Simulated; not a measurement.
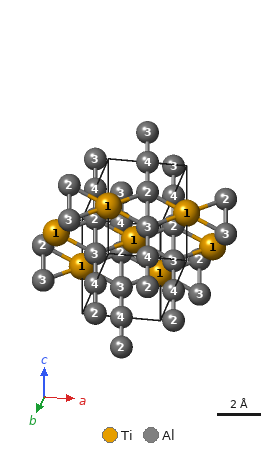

This is the input geometry for a relaxation of solid TiAl₃ (a generated structure, set up in Cmmm) (coarse preliminary run). Style: ball-and-stick. Shown: the conventional cell (2 times the calculation's cell), from a free direction. Lengths and directions refer to the drawn axes.

The calculation used DFT PBE, scalar-relativistic, plane waves, PAW.

The input:
```yaml
crystal:
  lattice:
    - [1.8670237, -3.17076579, 0.0]
    - [1.8670237, 3.17076579, 0.0]
    - [0.0, 0.0, 4.9768161]
  atoms:
    - { symbol: Ti, position: [0.0, 0.0, 0.5] }
    - { symbol: Al, position: [0.5, 0.5, 0.68455395] }
    - { symbol: Al, position: [0.5, 0.5, 0.31544605] }
    - { symbol: Al, position: [0.5, 0.5, 0.0] }
basis:
  ecutwfc: 420
kpoints:
  mp_grid: { grid: [6, 6, 4] }
hamiltonian:
  xc: pbe
scf:
  occupations: { method: gaussian, width: 0.1 }
  lower_state_search: "off"
output:
  forces: true
  stress: true
  eigenvalues: true
relax:
  adjacent_minimum: "off"
  f_tol: 0.04
  max_steps: 70
  cell: { stress_tol: 0.4 }
```

Run as
```bash
dft run input.yaml --threads 1 --pin off --max-ram 2560MiB --backend cpu --events-out ev --progress --plain --runs-dir out
```

Question: What does the optimiser find from here?

Answer: The largest moves relative to the cell, 0.28 Å, are those of Al2 and Al3. Al2 goes along +c. Ti stays in place. The drawn cell changes as follows: a 3.734 → 3.959 Å (+6.0 %), b 6.342 → 3.966 Å (−37.5 %), c 4.977 → 9.318 Å (+87.2 %); the volume changes by +24.1 %. Among the contacts that change: Al2–Al3 1.837 → 4.008 Å, Al2–Al4 1.570 → 2.655 Å, Al2–Al2 3.680 → 2.802 Å, Ti1–Ti1 3.680 → 2.802 Å. New bonds form: Al2–Al2 (3.68 → 2.80 Å), Al3–Al3 (3.68 → 2.80 Å), Al4–Al4 (3.68 → 2.80 Å), Ti1–Ti1 (3.68 → 2.80 Å). Bonds break: Al2–Al3 (1.84 → 4.01 Å). Bond angles that change, for instance: Al2–Ti1–Al2 127.6° → 89.3°, Ti1–Al2–Ti1 127.6° → 89.3°, Ti1–Al2–Al4 116.2° → 135.4°. The space group (tolerance 0.01 Å) goes from Cmmm (No. 65) to P4/mmm (No. 123). Over 23 accepted moves (26 points after the start) the energy falls by 7192 meV per atom. The largest force component goes from 12 to 0.0023 eV/Å. Pressure: 136.21 GPa at the start and −0.02 GPa at the end. At 3 points the geometry stayed and the basis and grid were re-selected for the new cell (energy shift of 285 meV per atom at most each time). Cost: 92 s on 1 thread of Intel(R) Xeon(R) Processor @ 2.70GHz, with other jobs on the host, peak memory 0.39 GiB.

Final geometry:

```
CELL_PARAMETERS angstrom
1.97955 -1.98301 0.00000
1.97955 1.98301 0.00000
0.00000 0.00000 9.31770
ATOMIC_POSITIONS crystal
Ti 0.00000 0.00000 0.50000
Al 0.50000 0.50000 0.71507
Al 0.50000 0.50000 0.28493
Al 0.50000 0.50000 0.00000
```

The end point in the same view:

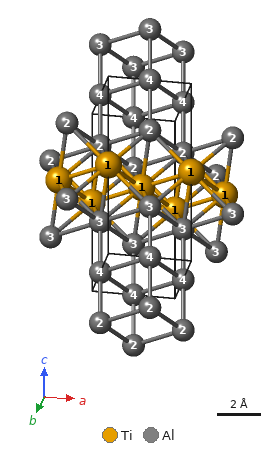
